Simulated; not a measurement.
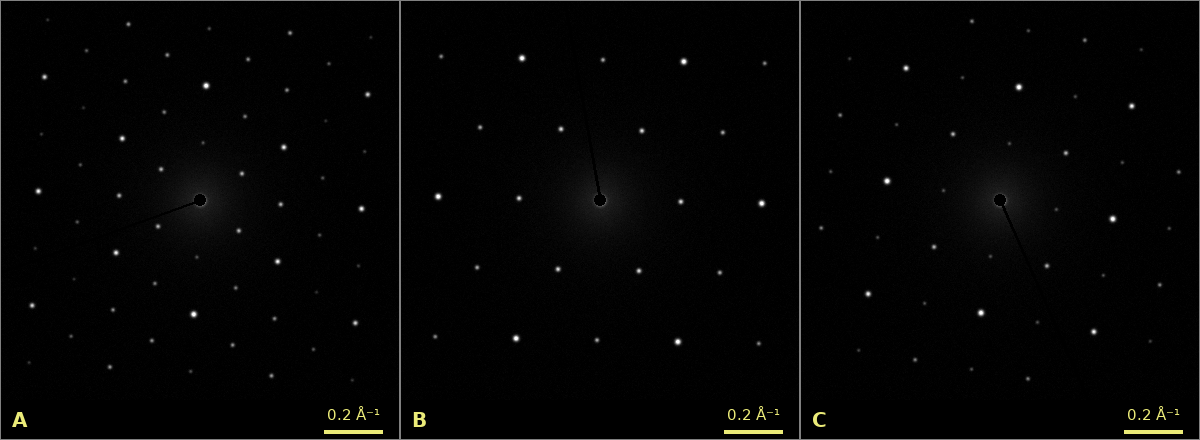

Computed electron diffraction patterns, 120 kV, single scattering only, B = 0.5 Å².

All three come from Rb₂PtCl₆, space group Fm-3m (No. 225), a = 9.99 Å. Structure: coordinates from a relaxation with the program, DFT, PAW plane waves, r2scan; the starting structure was generated, so it need not be a known form of this composition.

Assign the zone axes [001], [110], [111] to A, B and C.

Answer. A is [110]: centred rectangular net of -1 1 -1 at d = 5.77 Å and -1 1 1 at d = 5.77 Å, at 70.5°. B is [111]: hexagonal net of -2 2 0 at d = 3.53 Å and -2 0 2 at d = 3.53 Å, at 60.0°. C is [001]: square net of 2 0 0 (weak) at d = 4.99 Å and 0 2 0 (weak) at d = 4.99 Å, at 90.0°.

Cost: the run behind this (9 atoms in its input) took 1.7 min of wall time on 2 threads (processor not recorded). The program was a development build.
